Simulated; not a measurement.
**TiO, 4 atoms: a single-point run on CPU cores**

Wanted: a converged self-consistent solution for TiO in a cell of 4 atoms; the run's time is noted too.

Method: run time, single point, PBE+U, NC, in the program early development.

## (1) The system as given

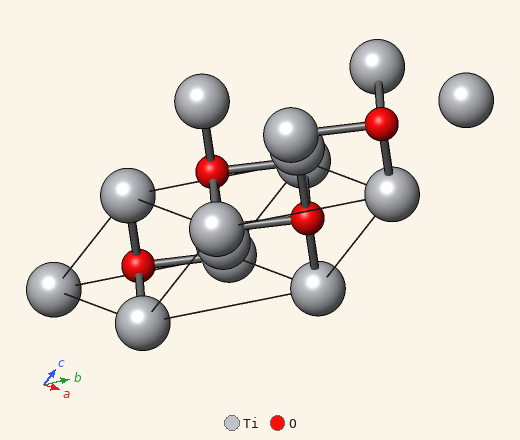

Start, viewed slightly off an axis; titanium light grey, oxygen red. 1×1×2 cells are drawn. Atoms on the faces are drawn again on the opposite ones.

As a file:

```cif
data_structure
_symmetry_space_group_name_H-M 'Fm-3m'
_symmetry_Int_Tables_number 225
_cell_length_a 4.1800
_cell_length_b 4.1800
_cell_length_c 4.1800
_cell_angle_alpha 90.000
_cell_angle_beta 90.000
_cell_angle_gamma 90.000
_cell_volume 73.03
loop_
_atom_site_label
_atom_site_type_symbol
_atom_site_symmetry_multiplicity
_atom_site_Wyckoff_symbol
_atom_site_fract_x
_atom_site_fract_y
_atom_site_fract_z
_atom_site_occupancy
Ti1 Ti 4 a 0.00000 0.00000 0.00000 1
O1 O 4 b 0.50000 0.00000 0.00000 1
```

## (2) The run

File input.yaml:

```yaml
crystal:
  lattice:
    - [4.18, 2.09, 2.09]
    - [2.09, 4.18, 2.09]
    - [2.09, 2.09, 4.18]
  atoms:
    - { symbol: Ti, position: [0, 0, 0], spin: 0.5 }
    - { symbol: Ti, position: [0.5, 0.5, 0.5], spin: -0.5 }
    - { symbol: O, position: [0.25, 0.25, 0.25] }
    - { symbol: O, position: [0.75, 0.75, 0.75] }
kpoints:
  mp_grid: { grid: [3, 3, 3], shift: [0, 0, 0] }
hamiltonian:
  xc: pbe
  pseudopotentials: { kind: nc }
  hubbard: [{ species: Ti, l: d, shell: 3, u_eff: 4.0 }]
scf:
  occupations: { method: fermi_dirac }
magnetization:
  spin_polarized: true
```

Started as:

```
$ dft run input --backend cpu --max-ram 8GiB --threads 2 --events-out ev
```

Output is read from the event file ev (JSON lines; wall_s counts from the launch). Shown abridged and rounded, without the events on hardware, phases and memory, routine notices, empty fields, tables of k points and occupations, and bookkeeping fields. The stream was stored slimmed: long arrays are kept only as their count, sum of squares and largest size, and of events that repeat many times not all were kept.

ev:

```text
{"event":"step_started","wall_s":0.305,"data":{"kind":"scf"}}
{"event":"scf_started","wall_s":0.349,"data":{"index":0,"role":"production"}}
{"event":"scf_iter","wall_s":0.579,"data":{"iter":1,"output_side_evaluated":false,"harris_foulkes_ev":-4160.639224,"e_count_term_ev":0.0,"delta":0.04569,"dr2_ev":1.22819,"dr2_mag_ev":0.06329,"dr2_mag_gated":true,"dr2_onsite_ev":0.763216,"dr2_onsite_gated":true,"dr2_pauli_tau_gated":false,"ethr_ev":0.003419,"mixer_reset":false,"mag_mub":0.0,"minority_exchange_residual_ev":0.0,"beta_mag":1.0,"m_abs_mub":1.138642}}
{"event":"scf_iter","wall_s":0.677,"data":{"iter":2,"output_side_evaluated":false,"harris_foulkes_ev":-4160.901009,"e_count_term_ev":0.0,"abs_delta_harris_foulkes_plus_count_term_ev":0.261785,"delta":0.03042,"dr2_ev":0.400099,"dr2_mag_ev":0.03502,"dr2_mag_gated":true,"dr2_onsite_ev":0.44014,"dr2_onsite_gated":true,"dr2_pauli_tau_gated":false,"band_drift_ev":0.448144,"ethr_ev":0.003412,"mixer_reset":false,"mag_mub":0.0,"minority_exchange_residual_ev":0.0,"beta_mag":1.0,"m_abs_mub":1.416328}}
{"event":"scf_iter","wall_s":0.781,"data":{"iter":3,"output_side_evaluated":false,"harris_foulkes_ev":-4161.097651,"e_count_term_ev":0.0,"abs_delta_harris_foulkes_plus_count_term_ev":0.196641,"delta":0.01384,"dr2_ev":0.05914,"dr2_mag_ev":0.01839,"dr2_mag_gated":true,"dr2_onsite_ev":0.263101,"dr2_onsite_gated":true,"dr2_pauli_tau_gated":false,"band_drift_ev":0.590833,"ethr_ev":0.001111,"mixer_reset":false,"mag_mub":0.0,"minority_exchange_residual_ev":0.0,"beta_mag":1.0,"m_abs_mub":1.638511,"period2_ratio":1.807834}}
{"event":"scf_iter","wall_s":0.883,"data":{"iter":4,"output_side_evaluated":false,"harris_foulkes_ev":-4161.258546,"e_count_term_ev":0.0,"abs_delta_harris_foulkes_plus_count_term_ev":0.160896,"delta":0.009249,"dr2_ev":0.008103,"dr2_mag_ev":0.02427,"dr2_mag_gated":true,"dr2_onsite_ev":0.194367,"dr2_onsite_gated":true,"dr2_pauli_tau_gated":false,"band_drift_ev":0.18644,"ethr_ev":0.0001643,"mixer_reset":false,"mag_mub":0.0,"minority_exchange_residual_ev":0.0,"beta_mag":1.0,"m_abs_mub":1.904913,"period2_ratio":1.2621}}
{"event":"scf_iter","wall_s":0.992,"data":{"iter":5,"output_side_evaluated":false,"harris_foulkes_ev":-4161.398371,"e_count_term_ev":0.0,"abs_delta_harris_foulkes_plus_count_term_ev":0.139825,"delta":0.01242,"dr2_ev":0.007369,"dr2_mag_ev":0.04558,"dr2_mag_gated":true,"dr2_onsite_ev":0.199379,"dr2_onsite_gated":true,"dr2_pauli_tau_gated":false,"band_drift_ev":0.15774,"ethr_ev":2.251e-05,"mixer_reset":false,"mag_mub":0.0,"minority_exchange_residual_ev":0.0,"beta_mag":1.0,"m_abs_mub":2.27514,"period2_ratio":1.315866}}
{"event":"scf_iter","wall_s":1.102,"data":{"iter":6,"output_side_evaluated":false,"harris_foulkes_ev":-4161.571097,"e_count_term_ev":0.0,"abs_delta_harris_foulkes_plus_count_term_ev":0.172726,"delta":0.01564,"dr2_ev":0.02281,"dr2_mag_ev":0.06512,"dr2_mag_gated":true,"dr2_onsite_ev":0.244675,"dr2_onsite_gated":true,"dr2_pauli_tau_gated":false,"band_drift_ev":0.212295,"ethr_ev":2.047e-05,"mixer_reset":false,"mag_mub":0.0,"minority_exchange_residual_ev":0.0,"beta_mag":1.0,"m_abs_mub":2.712695,"period2_ratio":1.683027}}
{"event":"scf_iter","wall_s":1.222,"data":{"iter":7,"output_side_evaluated":false,"harris_foulkes_ev":-4161.778644,"e_count_term_ev":0.0,"abs_delta_harris_foulkes_plus_count_term_ev":0.207546,"delta":0.01647,"dr2_ev":0.09482,"dr2_mag_ev":0.03624,"dr2_mag_gated":true,"dr2_onsite_ev":0.22086,"dr2_onsite_gated":true,"dr2_pauli_tau_gated":false,"band_drift_ev":0.315067,"ethr_ev":2.047e-05,"mixer_reset":false,"mag_mub":0.0,"minority_exchange_residual_ev":0.0,"beta_mag":1.0,"m_abs_mub":2.995329,"period2_ratio":1.267925}}
{"event":"scf_iter","wall_s":1.327,"data":{"iter":8,"output_side_evaluated":false,"harris_foulkes_ev":-4161.930888,"e_count_term_ev":0.0,"abs_delta_harris_foulkes_plus_count_term_ev":0.152244,"delta":0.01941,"dr2_ev":0.172113,"dr2_mag_ev":0.0189,"dr2_mag_gated":true,"dr2_onsite_ev":0.16477,"dr2_onsite_gated":true,"dr2_pauli_tau_gated":false,"band_drift_ev":0.254732,"ethr_ev":2.047e-05,"mixer_reset":false,"mag_mub":0.0,"minority_exchange_residual_ev":0.0,"beta_mag":1.0,"m_abs_mub":3.136232,"period2_ratio":1.804059}}
{"event":"scf_iter","wall_s":1.441,"data":{"iter":9,"output_side_evaluated":false,"harris_foulkes_ev":-4161.992804,"e_count_term_ev":0.0,"abs_delta_harris_foulkes_plus_count_term_ev":0.06192,"delta":0.01406,"dr2_ev":0.09055,"dr2_mag_ev":0.007052,"dr2_mag_gated":true,"dr2_onsite_ev":0.108836,"dr2_onsite_gated":true,"dr2_pauli_tau_gated":false,"band_drift_ev":0.242884,"ethr_ev":2.047e-05,"mixer_reset":true,"mag_mub":0.0,"minority_exchange_residual_ev":0.0,"beta_mag":0.3,"m_abs_mub":3.196657}}
{"event":"scf_iter","wall_s":1.546,"data":{"iter":10,"output_side_evaluated":false,"harris_foulkes_ev":-4162.035154,"e_count_term_ev":0.0,"abs_delta_harris_foulkes_plus_count_term_ev":0.04235,"delta":0.01178,"dr2_ev":0.05513,"dr2_mag_ev":0.007647,"dr2_mag_gated":true,"dr2_onsite_ev":0.06998,"dr2_onsite_gated":true,"dr2_pauli_tau_gated":false,"band_drift_ev":0.133709,"ethr_ev":2.047e-05,"mixer_reset":false,"mag_mub":0.0,"minority_exchange_residual_ev":0.0,"beta_mag":0.557549,"m_abs_mub":3.224632}}
{"event":"scf_iter","wall_s":1.666,"data":{"iter":11,"output_side_evaluated":false,"harris_foulkes_ev":-4162.126829,"e_count_term_ev":0.0,"abs_delta_harris_foulkes_plus_count_term_ev":0.09167,"delta":0.006055,"dr2_ev":0.00833,"dr2_mag_ev":0.005859,"dr2_mag_gated":true,"dr2_onsite_ev":0.00944,"dr2_onsite_gated":true,"dr2_pauli_tau_gated":false,"band_drift_ev":0.366399,"ethr_ev":2.047e-05,"mixer_reset":false,"mag_mub":0.0,"minority_exchange_residual_ev":0.0,"beta_mag":0.825,"m_abs_mub":3.309939,"period2_ratio":1.61019}}
{"event":"scf_iter","wall_s":1.777,"data":{"iter":12,"output_side_evaluated":false,"harris_foulkes_ev":-4162.148227,"e_count_term_ev":0.0,"abs_delta_harris_foulkes_plus_count_term_ev":0.0214,"delta":0.002109,"dr2_ev":0.00328,"dr2_mag_ev":0.0004097,"dr2_mag_gated":true,"dr2_onsite_ev":0.0005971,"dr2_onsite_gated":true,"dr2_pauli_tau_gated":false,"band_drift_ev":0.241013,"ethr_ev":2.047e-05,"mixer_reset":false,"mag_mub":0.0,"minority_exchange_residual_ev":0.0,"beta_mag":0.82048,"m_abs_mub":3.325433,"period2_ratio":1.605854}}
{"event":"scf_iter","wall_s":1.948,"data":{"iter":13,"output_side_evaluated":false,"harris_foulkes_ev":-4162.148463,"e_count_term_ev":0.0,"abs_delta_harris_foulkes_plus_count_term_ev":0.0002358,"delta":0.0005417,"dr2_ev":5.279e-05,"dr2_mag_ev":6.266e-05,"dr2_mag_gated":true,"dr2_onsite_ev":4.263e-05,"dr2_onsite_gated":true,"dr2_pauli_tau_gated":false,"band_drift_ev":0.04011,"ethr_ev":1.418e-07,"mixer_reset":false,"mag_mub":0.0,"minority_exchange_residual_ev":0.0,"beta_mag":0.91024,"m_abs_mub":3.316557,"period2_ratio":0.865634}}
{"event":"scf_iter","wall_s":2.054,"data":{"iter":14,"output_side_evaluated":false,"harris_foulkes_ev":-4162.148555,"e_count_term_ev":0.0,"abs_delta_harris_foulkes_plus_count_term_ev":9.214e-05,"delta":0.0002194,"dr2_ev":7.301e-06,"dr2_mag_ev":6.639e-06,"dr2_mag_gated":true,"dr2_onsite_ev":1.247e-05,"dr2_onsite_gated":true,"dr2_pauli_tau_gated":false,"band_drift_ev":0.01298,"ethr_ev":1.418e-07,"mixer_reset":false,"mag_mub":0.0,"minority_exchange_residual_ev":0.0,"beta_mag":0.95512,"m_abs_mub":3.312488,"period2_ratio":0.897089}}
{"event":"scf_iter","wall_s":2.161,"data":{"iter":15,"output_side_evaluated":false,"harris_foulkes_ev":-4162.148585,"e_count_term_ev":0.0,"abs_delta_harris_foulkes_plus_count_term_ev":2.938e-05,"delta":6.36e-05,"dr2_ev":1.285e-06,"dr2_mag_ev":7.709e-07,"dr2_mag_gated":true,"dr2_onsite_ev":1.231e-06,"dr2_onsite_gated":true,"dr2_pauli_tau_gated":false,"band_drift_ev":0.007939,"ethr_ev":2.028e-08,"mixer_reset":false,"mag_mub":0.0,"minority_exchange_residual_ev":0.0,"beta_mag":0.97756,"m_abs_mub":3.311222,"period2_ratio":1.001562}}
{"event":"scf_iter","wall_s":2.264,"data":{"iter":16,"output_side_evaluated":false,"harris_foulkes_ev":-4162.148586,"e_count_term_ev":0.0,"abs_delta_harris_foulkes_plus_count_term_ev":1.124e-06,"delta":2.032e-05,"dr2_ev":5.954e-08,"dr2_mag_ev":6.1e-08,"dr2_mag_gated":true,"dr2_onsite_ev":1.602e-07,"dr2_onsite_gated":true,"dr2_pauli_tau_gated":false,"band_drift_ev":0.002552,"ethr_ev":3.569e-09,"mixer_reset":false,"mag_mub":0.0,"minority_exchange_residual_ev":0.0,"beta_mag":0.984355,"m_abs_mub":3.311197,"period2_ratio":0.633389}}
{"event":"scf_iter","wall_s":2.532,"data":{"iter":17,"free_energy_ev":-4162.148586,"output_side_evaluated":true,"harris_foulkes_ev":-4162.148586,"e_count_term_ev":0.0,"abs_delta_harris_foulkes_plus_count_term_ev":2.765e-07,"delta":6.567e-06,"dr2_ev":8.109e-09,"dr2_mag_ev":6.712e-09,"dr2_mag_gated":true,"dr2_onsite_ev":1.379e-08,"dr2_onsite_gated":true,"dr2_pauli_tau_gated":false,"band_drift_ev":0.0006644,"ethr_ev":1.654e-10,"mixer_reset":false,"mag_mub":0.0,"minority_exchange_residual_ev":0.0,"m_abs_mub":3.311186}}
{"event":"scf_done","wall_s":2.533,"data":{"n_iterations":17,"n_hpsi":7727,"n_hpsi_bands":812,"free_energy_ev":-4162.148586,"lagrangian_ev":-4162.148586,"components":{"e_band":-140.013185,"e_kinetic":1989.31596,"e_local":-2577.178921,"e_nonlocal":-159.346484,"e_hartree":708.946357,"e_xc":-745.546463,"e_vxc":-810.066016,"e_exx":0.0,"e_hubbard":5.323165,"e_vhub":-0.628859,"e_paw":0.0,"e_vpaw":0.0,"e_vtau":0.0,"e_constraint_dc":0.0,"e_ewald":-3383.56086,"e_disp":0.0,"e_smearing":-0.101339,"e_veff_alias":-2.728e-12,"e_penalty":0.0},"n_electrons":36.0,"spin_occupation_sums":[18.0,18.0],"spin_contamination":1.429658,"fermi_energy_ev":18.68879,"magnetization_mub":0.0,"absolute_magnetization_mub":3.311186,"site_moments_mub":[1.160735,-1.160735,0.0,0.0],"missing_band_search":"by_band_table","post_processed":false,"stopped_at_budget":false,"ns_held":false,"mixing_algorithm":"MSR1","hubbard":{"n_bare":[[1.767536,1.186488],[1.186488,1.767536]]},"dielectric_reading":{"verdict":"not_negative","readings":[{"re":0.647363,"abs_im":0.05197,"n_memories":4},{"re":0.496201,"abs_im":0.0,"n_memories":5},{"re":0.579247,"abs_im":0.130002,"n_memories":6},{"re":0.548536,"abs_im":0.0,"n_memories":7}],"read_at":"this_close"}}}
{"event":"finished","wall_s":2.534,"data":{"n_iterations":17,"converged":true,"free_energy_ev":-4162.148586,"memory":{"peak_rss_gib":0.531677}}}
{"event":"step_finished","wall_s":2.541,"data":{"kind":"scf"}}
```

It took 2.6 s on 2 threads of Arm Neoverse V2 (Grace), shared host; peak memory 0.9 GiB. 

## (3) What the events give

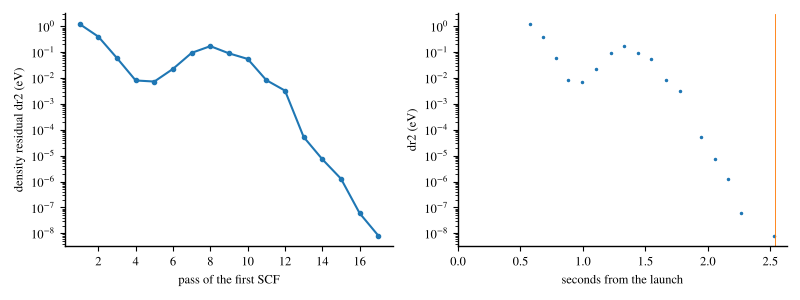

Density residual in the first SCF (left) and of all passes against time (right; orange lines mark finished steps).

Time by stage:

| stage | seconds | share (%) |
| --- | --- | --- |
| start-up | 0.35 | 14 |
| first SCF | 2.2 | 86 |
| all after it | 0.008 | 0 |

## (4) Summary of results

```
                        quantity                                                      value
  time per pass of the first SCF                                                     0.13 s
                     free energy                         -4162.1486 eV (-1040.5371 eV/atom)
            electrons solved for                                                         36
               SCF passes in all                                                         17
total and absolute magnetisation                                              0.00, 3.31 μB
                    site moments                              Ti -1.16 to +1.16, O +0.00 μB
                       wall time  2.6 s (2 threads of Arm Neoverse V2 (Grace), shared host)
```

Of the time up to the last event, 86 % went to the first SCF. The moments cancel; this is the state that this run reached, and no search of other orders stands behind it. The k sampling stands for a supercell only 8 Å thick at its thinnest, so the values belong to these settings.
